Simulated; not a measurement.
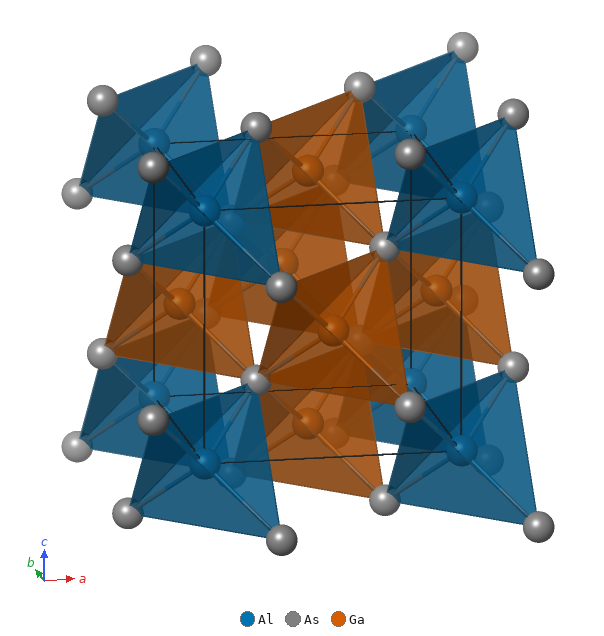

View slightly off an axis, drawn as a polyhedral model. The frame is the conventional unit cell; atoms at its boundary are shown with their periodic copies. Some neighbours outside the box are added.

AlGa$_{3}$As$_{4}$, space group P-43m (No. 215), a = 5.670 Å, b = 5.670 Å, c = 5.670 Å, α = 90.00°, β = 90.00°, γ = 90.00°. The model was built from a structure type filled with these elements by a generator (whether the compound takes this form wasn't checked). Earlier steps of the study may have refined or changed the cell and positions. It went into a calculation with the program.

This one geometry was computed with an electronic-structure code (DFT, plane waves, PAW) at five levels of theory: PBE0, HSE06, r2SCAN, PBE with spin-orbit coupling and PBE. It was relaxed beforehand with r2SCAN.

> Which level gives the highest pressure at this volume, and what does that say about its equilibrium volume?

Highest: PBE with spin-orbit coupling (2.5 GPa) and PBE (2.5 GPa), which points to the largest equilibrium volume. Lowest, with the smallest volume: PBE0 (0.3 GPa) and r2SCAN (0.0 GPa). Levels within 0.5 GPa of each other can't be told apart.

> How does the band gap change with the level of theory?

PBE with spin-orbit coupling: a gap of 0.70 eV, direct; PBE: a gap of 0.80 eV, direct; r2SCAN: a gap of 1.30 eV, direct; HSE06: a gap of 1.67 eV, direct; PBE0: a gap of 2.25 eV, direct.

> Collect the results in a table.

| level | cutoff (eV) | k-mesh of the run's cell | gap (eV) | pressure (GPa) |
| --- | --- | --- | --- | --- |
| PBE0 | 420 | 4×4×4 | 2.25 | 0.3 |
| HSE06 | 420 | 4×4×4 | 1.67 | 0.5 |
| r2SCAN | 500 | 4×4×4 | 1.30 | 0.0 |
| PBE with spin-orbit coupling | 420 | 4×4×4 | 0.70 | 2.5 |
| PBE | 420 | 4×4×4 | 0.80 | 2.5 |

Gaps are taken on the k-mesh, the band path or extra points of each run.

Time and hardware: 5 timed runs behind this (inputs of 8 atoms) needed 8.5 to 80 s of wall time each (median 15 s), on 2 threads of AMD EPYC 7R13 (Zen 3), plus one NVIDIA H100 GPU for 3 of the runs. Among them: r2SCAN single point, 10 s on 2 threads; PBE band structure, 15 s on 2 threads; PBE0 single point, 67 s on one NVIDIA H100 GPU, with 2 threads; HSE06 single point, 80 s on one NVIDIA H100 GPU, with 2 threads. This isn't a like-for-like benchmark. The hosts were shared, so the times are rough. The program was a development build.
